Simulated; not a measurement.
## Density-of-states calculation, with input and output: GdAg (part 2 of 2)

GdAg (Pm-3m, 2 atoms in the cell); DFT PBE+U by linear response, scalar-relativistic, plane waves, PAW, spin-polarised; cutoff 420 eV, 8×8×8 k-mesh, Gaussian smearing of 0.05 eV, collinear spins. It belongs to a series of runs on one base structure; here: U by linear-response.

Geometry of the input (Å; fractional positions):
```
3.6600  0.0000  0.0000
0.0000  3.6600  0.0000
0.0000  0.0000  3.6600
Gd 0.0000  0.0000  0.0000
Ag 0.5000  0.5000  0.5000
```

## The program's output, continued
```
SCF iter   1: F=—  HF=-16921.263619 eV  |F-HF|=—  |Δ(HF+E_count)|=         —  Δρ=2.48e-1 (↑2.00e-1 ↓2.48e-1)  dr2=3.67e0  dr2_m=2.20e1  M=8.059 μB ∫|m|=8.095 μB  β_m=1.00  ethr=3.10e-3  ⟨swp⟩=5.1  Hψ=6716  notcnv=0
preconditioner: auto → Resta (q_TF=auto, 2.603 Å⁻¹)  ε∞=7.6  [insulator: Δε(μ)=0.076 eV  Ē_g=10.754 eV  σ=0.050 eV  W_gap=0.67  n_scr=18 (ndim 8)  ℏωp=27.6 eV  f_vac=0.000  D(μ)=2.01/eV (n_scr^D=18)  ε∞_Penn≈7.6]
spin=Collinear: Resta preconditioning applied to the charge; magnetization (m = ρ↑ − ρ↓) channel mixes plain (no charge-response kernel on spin).
SCF iter   2: F=—  HF=-16916.316768 eV  |F-HF|=—  |Δ(HF+E_count)|=    4.95e0  Δρ=3.57e-2 (↑1.50e-2 ↓3.57e-2)  dr2=8.19e-1  dr2_m=1.42e-1  M=7.761 μB ∫|m|=7.784 μB  β_m=0.30  ethr=3.10e-3  ⟨swp⟩=2.4  Hψ=4115  notcnv=0  defer=70
preconditioner: auto → Kerker (q_TF=auto, 2.603 Å⁻¹)  [metal: Δε(μ)=0.017 eV  Ē_g=11.028 eV  σ=0.050 eV  W_gap=0.19  n_scr=18 (ndim 8)  ℏωp=27.6 eV  f_vac=0.000  D(μ)=3.70/eV (n_scr^D=32)]
spin=Collinear: Kerker preconditioning applied to the charge; magnetization (m = ρ↑ − ρ↓) channel mixes plain (no charge-response kernel on spin).
SCF iter   3: F=—  HF=-16920.121670 eV  |F-HF|=—  |Δ(HF+E_count)|=    3.80e0  Δρ=1.83e-2 (↑1.13e-2 ↓1.83e-2)  dr2=1.28e-1  dr2_m=7.24e-2  M=7.682 μB ∫|m|=7.699 μB  β_m=0.30  ethr=2.21e-3  ⟨swp⟩=2.0  Hψ=3568  notcnv=0  defer=73
SCF iter   4: F=—  HF=-16921.786831 eV  |F-HF|=—  |Δ(HF+E_count)|=    1.67e0  Δρ=1.03e-2 (↑9.12e-3 ↓1.03e-2)  dr2=3.73e-2  dr2_m=3.70e-2  M=7.642 μB ∫|m|=7.657 μB  β_m=0.30  ethr=3.45e-4  ⟨swp⟩=2.5  Hψ=4163  notcnv=0  defer=72
SCF iter   5: F=—  HF=-16922.546689 eV  |F-HF|=—  |Δ(HF+E_count)|=   7.60e-1  Δρ=8.74e-3 (↑8.74e-3 ↓5.78e-3)  dr2=8.37e-3  dr2_m=2.23e-2  M=7.615 μB ∫|m|=7.628 μB  β_m=0.30  ethr=1.01e-4  ⟨swp⟩=2.5  Hψ=3616  notcnv=0  defer=72
SCF iter   6: F=—  HF=-16922.902430 eV  |F-HF|=—  |Δ(HF+E_count)|=   3.56e-1  Δρ=6.50e-3 (↑6.50e-3 ↓4.03e-3)  dr2=5.08e-3  dr2_m=1.17e-2  M=7.582 μB ∫|m|=7.594 μB  β_m=0.30  ethr=2.26e-5  ⟨swp⟩=2.2  Hψ=3634  notcnv=0  defer=74
Mixer restart at iter 6: flushing history
spin-set hold released at iteration 6 (site moments contracting): the magnetisation degrees of freedom join the quasi-Newton model from the next iteration; the mixer history was flushed
SCF iter   7: F=—  HF=-16923.075269 eV  |F-HF|=—  |Δ(HF+E_count)|=   1.73e-1  Δρ=4.22e-3 (↑4.22e-3 ↓2.78e-3)  dr2=1.75e-3  dr2_m=5.16e-3  M=7.536 μB ∫|m|=7.549 μB  β_m=0.63  ethr=1.37e-5  ⟨swp⟩=2.4  Hψ=3396  notcnv=0  defer=74
SCF iter   8: F=—  HF=-16923.252167 eV  |F-HF|=—  |Δ(HF+E_count)|=   1.77e-1  Δρ=1.64e-3 (↑1.64e-3 ↓1.44e-3)  dr2=1.04e-3  dr2_m=8.79e-4  M=7.371 μB ∫|m|=7.398 μB  β_m=0.75  ethr=4.74e-6  ⟨swp⟩=2.5  Hψ=3562  notcnv=0  defer=74
SCF iter   9: F=—  HF=-16923.254917 eV  |F-HF|=—  |Δ(HF+E_count)|=   2.75e-3  Δρ=1.28e-3 (↑1.28e-3 ↓9.51e-4)  dr2=1.14e-3  dr2_m=4.42e-4  M=7.309 μB ∫|m|=7.345 μB  β_m=0.87  ethr=2.81e-6  ⟨swp⟩=2.0  Hψ=3243  notcnv=0  defer=74
SCF iter  10: F=—  HF=-16923.256341 eV  |F-HF|=—  |Δ(HF+E_count)|=   1.42e-3  Δρ=7.12e-4 (↑7.12e-4 ↓5.24e-4)  dr2=3.83e-4  dr2_m=9.51e-5  M=7.269 μB ∫|m|=7.311 μB  β_m=0.94  ethr=2.81e-6  ⟨swp⟩=2.2  Hψ=3099  notcnv=0  defer=74
SCF iter  11: F=—  HF=-16923.256599 eV  |F-HF|=—  |Δ(HF+E_count)|=   2.58e-4  Δρ=1.77e-4 (↑1.73e-4 ↓1.77e-4)  dr2=3.89e-5  dr2_m=7.19e-6  M=7.235 μB ∫|m|=7.281 μB  β_m=0.97  ethr=1.03e-6  ⟨swp⟩=2.2  Hψ=3416  notcnv=0  defer=74
SCF iter  12: F=—  HF=-16923.256614 eV  |F-HF|=—  |Δ(HF+E_count)|=   1.45e-5  Δρ=8.65e-5 (↑5.14e-5 ↓8.65e-5)  dr2=1.08e-5  dr2_m=2.08e-7  M=7.240 μB ∫|m|=7.286 μB  β_m=0.94  ethr=1.05e-7  ⟨swp⟩=2.0  Hψ=2764  notcnv=0  defer=74
SCF iter  13: F=—  HF=-16923.256613 eV  |F-HF|=—  |Δ(HF+E_count)|=   6.80e-7  Δρ=4.40e-5 (↑4.40e-5 ↓2.22e-5)  dr2=1.32e-6  dr2_m=1.39e-7  M=7.241 μB ∫|m|=7.286 μB  β_m=0.86  ethr=2.91e-8  ⟨swp⟩=2.0  Hψ=3085  notcnv=0  defer=74
iter 14 met the thresholds in force, and the SCF goes on: an eigenvalue changes by 0.69 meV, over its tolerance of 0.50 meV (output.eigenvalues, Limitations)
SCF iter  14: F=-16923.256613 eV  HF=-16923.256613 eV  |F-HF|=6.25e-8  |Δ(HF+E_count)|=   1.60e-7  Δρ=1.04e-5 (↑1.04e-5 ↓7.74e-6)  dr2=5.09e-8  dr2_m=1.85e-8  M=7.241 μB ∫|m|=7.286 μB  β_m=0.93  ethr=2.70e-10  ⟨swp⟩=11.2  Hψ=14156  notcnv=0
SCF iter  15: F=-16923.256613 eV  HF=-16923.256613 eV  |F-HF|=6.47e-9  |Δ(HF+E_count)|=   1.18e-7  Δρ=3.09e-6 (↑3.09e-6 ↓2.43e-6)  dr2=4.16e-9  dr2_m=1.91e-9  M=7.241 μB ∫|m|=7.287 μB  ethr=1.38e-10  ⟨swp⟩=6.1  Hψ=10757  notcnv=0
SCF 2 converged in 15 iterations: F = -16923.256613 eV  dr2 = 4.16e-9
SCF converged after 15 iterations
an eigenvalue changed by more than its tolerance at an iteration that met the thresholds in force, so the SCF went on 1 time: the last check found none over its tolerance
Magnetization: 7.2409 μB (22.1204 up, 14.8796 down)
Absolute magnetization: 7.2902 μB (∫|ρ↑−ρ↓|, with the PAW one-centre terms)
Spin contamination: 0.0102 ħ² per cell (⟨S²⟩ above its minimum at these occupations)
Per-site moments (μB) at R_I (Å): [(7.132768218181424, 1.307480999999444), (-0.013631048341114047, 1.307480999999444)]
Free energy (F): -16923.256613 eV
Harris-Foulkes:  -16923.256613 eV  (|F-HF|=6.47e-9)
Internal energy: -16923.253283 eV  (E = F + TS)
E sigma→0 (E₀):  -16923.254948 eV
Entropy (-TS):   -0.003330 eV (-1.665 meV/atom)
Fermi energy:    14.565255 eV
--- Per-component energies (eV) ---
  E_band       = -312.254653
  E_kinetic    = 931.013744
  E_local      = -4505.804233  (includes V_loc(G=0)·N_el)
  E_nonlocal   = 363.269152
  E_hartree    = 1958.059529
  E_xc         = -419.523710
  E_vxc        = -489.560072  (∫ρ·V_xc dr)
  E_hubbard    = 0.054638  (on-site DFT+U / exact-exchange correction)
  E_vhub       = -16.440309  (the Hubbard potential's part of the band-sum identity)
  E_paw        = -10348.001560  (= ΣΔE_a)
  E_vpaw       = -510.855097  (= ΣTr[D̂ρ^β])
  E_aug_tail   = 0.000305  (compensation charges beyond the density's cutoff)
  E_ewald      = -4902.321147
  E_smearing   = -0.003330  (= −TS)
  E_closure    = 0.000000  (closes the sum)
  Σ components = -16923.256613   (vs F -16923.256613, Δ=0.00e0)
--- Forces (eV/Å), atoms counted from 1 ---
  atom   1  Gd    -0.00000000    -0.00000000     0.00000000
  atom   2  Ag     0.00000000     0.00000000     0.00000000
  max |Σ_I F_I| component: 9.51e-29 eV/Å
--- Stress (GPa, compression-positive) ---
        1.100976      -0.000000       0.000000
       -0.000000       1.100976       0.000000
        0.000000      -0.000000       1.100976
  P = ⅓ Tr σ = 1.1010 GPa (11.010 kbar)
--- Band table (eV; the first three rows and the last of 70) ---
  k-point 0 ↑: bands = ["-77.8365", "-41.2864", "-41.2864", "-41.2864", "-31.2295", "-8.4285", "-8.4285", "-8.4285", "6.7135", "6.7135", "6.7135", "6.7277", "6.7277", "6.7277", "6.7569", "8.2869", "9.1869", "9.1869", "9.9505", "9.9505", "9.9505", "14.7024", "14.7024", "18.5954", "18.5954", "18.5954", "20.5063"]
  k-point 1 ↑: bands = ["-77.8365", "-41.2870", "-41.2863", "-41.2863", "-31.2270", "-8.4788", "-8.4249", "-8.4249", "6.7051", "6.7153", "6.7153", "6.7176", "6.7305", "6.7305", "6.7515", "8.5321", "9.2392", "9.2822", "9.9427", "9.9427", "9.9717", "14.6479", "14.7413", "17.8107", "17.8107", "18.5571", "19.7017"]
  k-point 2 ↑: bands = ["-77.8365", "-41.2884", "-41.2862", "-41.2862", "-31.2209", "-8.5979", "-8.4163", "-8.4163", "6.6853", "6.6950", "6.7135", "6.7135", "6.7387", "6.7432", "6.7432", "9.1883", "9.3697", "9.5532", "9.9256", "9.9256", "10.0234", "14.4856", "14.5095", "16.7725", "16.7725", "18.4643", "18.8516"]
  k-point 34 ↓: bands = ["-77.8367", "-41.2915", "-41.2915", "-41.2915", "-28.0332", "-6.4061", "-6.4061", "-6.4061", "9.6851", "9.6851", "9.6851", "10.3878", "10.3878", "13.3135", "13.3135", "13.3135", "15.6750", "16.6945", "16.6945", "16.6945", "16.7919", "16.7919", "16.7919", "17.8092", "21.1574", "21.1574", "21.5671"]
Occupation matrices written to [file]
--- Löwdin populations: 2 sites ---
  site symbol       q [e]    m [muB]
     0     Gd     18.1727     7.2766
     1     Ag     18.6643    -0.0241
  spilling = 0.004404 (of n_electrons = 37.000000)
--- Occupation matrices: 1 shell (run DFT+U table (all-electron-ortho-atomic); ε = 6.88e-5) ---
  Gd0 f_4F: site group Oh (m-3m)
  Gd0 f_4F up     Tr n = 6.9973  λ = 0.999 0.999 0.999 1.000 1.000 1.000 1.000  [4× z3 0.25 (T1u 0.75) T1u(0.75) | 3× z(x2-y2) 0.33 (T2u 1.00) T2u(1.00)]
  Gd0 f_4F dn     Tr n = 0.0206  λ = 0.002 0.002 0.002 0.003 0.004 0.004 0.004  [3× z3 0.33 (T1u 1.00) T1u(1.00) | xyz 1.00 (A2u 1.00) A2u(1.00) | 3× z(x2-y2) 0.33 (T2u 1.00) T2u(1.00)]
  Tr n, λ and their labels are of the run-group-symmetrised matrices; stabiliser: 48 of 96 elements of G0×{1,Θ} (closed), max defect 4.0e-15 at τ = 1.5e-5
```

## File populations.tsv
```
# site	symbol	l	j	q_up	q_dn
# orbitals = lowdin
# n_electrons = 37.000000
# spilling = 0.004404
# projection_atom_Gd: [Kr 4d10] 4f7 5s2 5p6 5d1 6s2
# projection_atom_Ag: [Ar 3d10] 4s2 4p6 4d10 5s1
0	Gd	0_5S	-	0.985311	0.987408
0	Gd	0_6S	-	0.432831	0.424018
0	Gd	1_5P	-	2.991408	2.985915
0	Gd	2_5D	-	1.317058	1.027309
0	Gd	3_4F	-	6.998043	0.023407
1	Ag	0_4S	-	0.990189	0.989809
1	Ag	0_5S	-	0.476182	0.498321
1	Ag	1_4P	-	2.995312	2.994441
1	Ag	2_4D	-	4.858439	4.861649
```

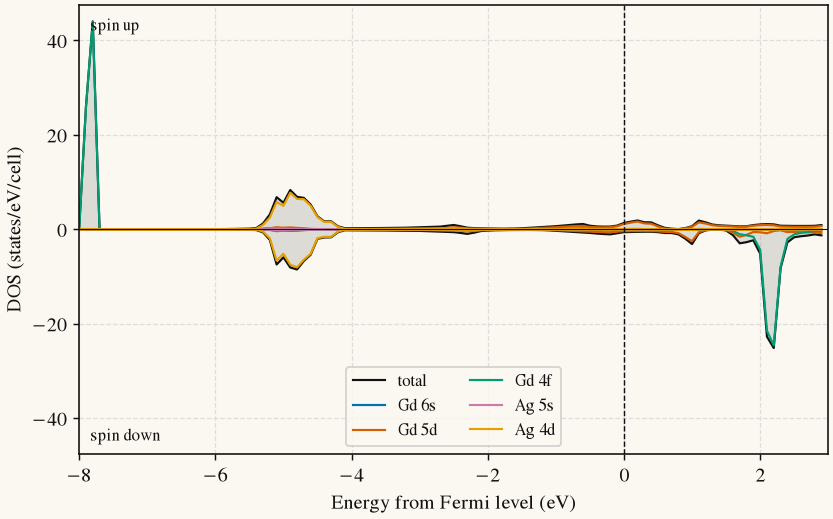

**Figure 1.** Density of states (projected on Löwdin-orthogonalised atomic shells), with energies from the Fermi level. There are states at the Fermi level: a metal at this level of theory.

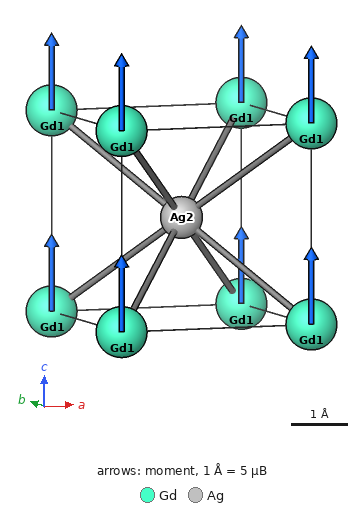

**Figure 2.** Magnetic moments of the sites as blue arrows (ball-and-stick view of the cell of the calculation, seen slightly off an axis; atoms are numbered from 1 in the order of the input); small moments hardly show. The run is collinear, so the axis drawn is arbitrary. Site moments: Gd1 (7.13 μB). They are counted near the atoms and needn't add up to the moment of the cell.

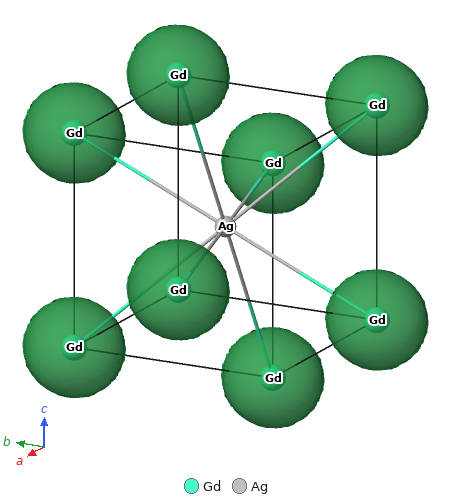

**Figure 3.** Isosurface of the spin density (up minus down) at +0.4 e/Å³ (green), seen at an oblique angle. Sticks mark near contacts. The outline is the cell set on symmetry axes. The cell of the calculation (2 atoms) carries 7.2 μB net. The plotted fields are those of the smooth pseudo-waves, so they aren't physical inside the PAW spheres.

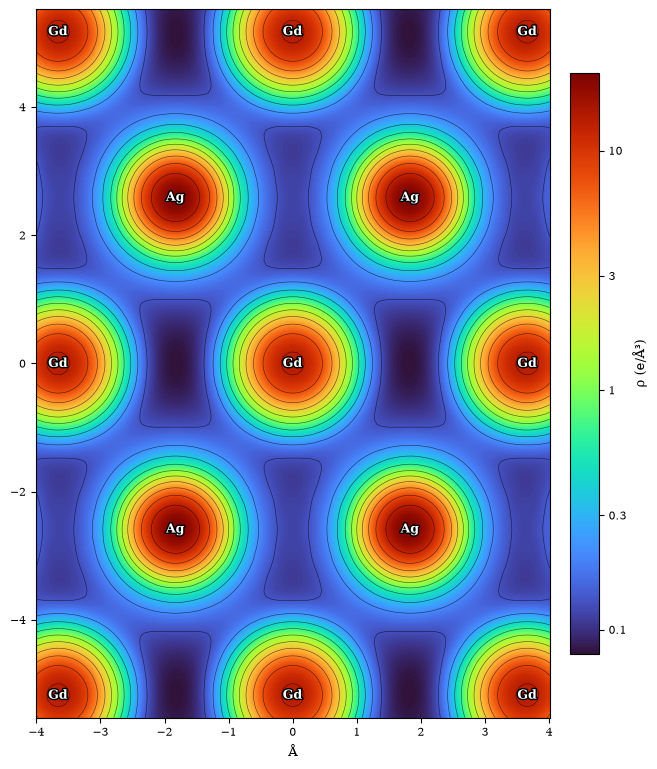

**Figure 4.** Valence pseudo-density on the (011̄) plane of the conventional cell. Atoms in the plane: Gd and Ag. Gd–Ag (3.17 Å): ρ is about 0.16 e/Å³ halfway. Away from the nuclei the density in this plane falls to 0.08 e/Å³ at its lowest.

## Key numbers

| quantity | value |
| --- | --- |
| outcome | converged |
| space group (tolerance 0.01 Å) | Pm-3m (221) |
| electrons treated | 37 |
| free energy | −16923.2566 eV |
| Fermi energy | 14.565 eV |
| gap on the k-point mesh | none (metallic) |
| net moment of the cell | 7.24 μB |
| integrated absolute moment | 7.29 μB |
| pressure | 1.10 GPa |
| largest force (length of the vector) | under 0.001 eV/Å |
| wall time | 17 s (CPU time 62 s) |
| peak memory | 0.73 GiB |

## Notes

The program warns: the SCF threshold is looser than advised for the printed stress. DFT+U on an f shell has many self-consistent states, and spin–orbit coupling is left out here.

Hardware used: 4 threads of Intel Xeon 6975P-C (Granite Rapids). The host was shared with other jobs. The program was a development build.
